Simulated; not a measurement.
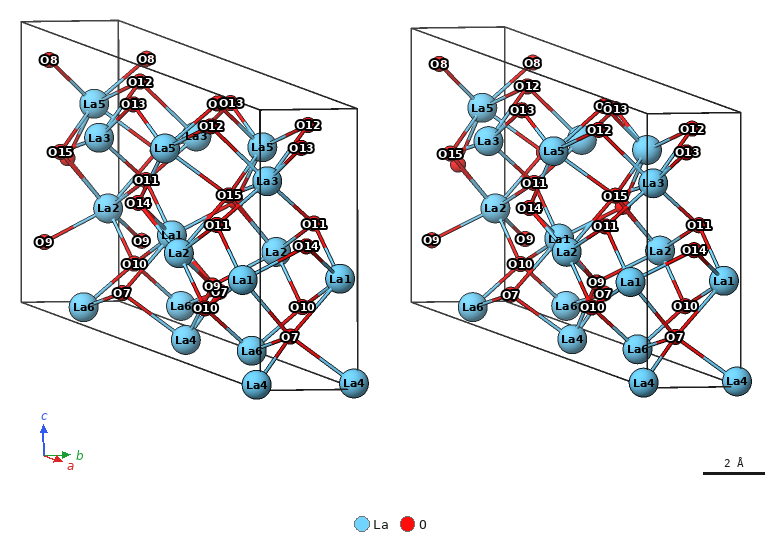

Two geometries of crystalline La$_{2}$O$_{3}$ (built on the B-type host type), drawn at one scale. One is the start of a relaxation, the other its converged end. A ball-and-stick model of the conventional cell (2 times the calculation's cell) (origin shifted), seen from a free direction. Lengths and directions refer to the drawn axes.

Theory: DFT, PBE, plane waves, PAW. Settings: plane-wave cutoff 420 eV; k-point mesh 6 × 6 × 4; occupations fermi dirac; smearing width 0.02 eV; no spin polarisation; cell and atoms relaxed; force threshold 0.005 eV/Å.

Q: Which of the two is the end point?

A: The left one is the relaxed one. The largest moves relative to the cell, 0.18 Å, are those of O9 and O14. O14 goes along [−1 0 1]. Largest moves by element: O 0.18 Å, La 0.07 Å. The drawn cell changes as follows: a 14.584 → 14.772 Å (+1.3 %), b 3.650 → 3.804 Å (+4.2 %), c 9.013 → 9.225 Å (+2.4 %), β 100.1° → 100.4°; the volume changes by +7.9 %. Some distances before and after: La1–O9 2.668 → 2.952 Å, La1–La4 3.390 → 3.531 Å, La4–O7 2.511 → 2.613 Å, La1–O7 2.585 → 2.676 Å. Among the angles between lasting bonds that change: La1–O14–La2 97.9° → 93.9°, La1–O14–La1 102.6° → 106.2°, La3–O13–La5 118.5° → 115.1°. The space group stays C2/m (No. 12). After 8 accepted moves (10 points after the start) the energy has fallen by 49.4 meV per atom. The largest force component goes from 0.32 to 0.002 eV/Å. Pressure: 11.93 GPa at the start and 0.01 GPa at the end. At 2 points the geometry stayed and the basis and grid were re-selected for the new cell (energy shift of 5.0 meV per atom at most each time). The run took 7.6 min on 1 × NVIDIA H100 80GB HBM3 with 2 threads of AMD EPYC 7R13 Processor (Zen 3), on a shared host, peak memory 1.4 GiB.
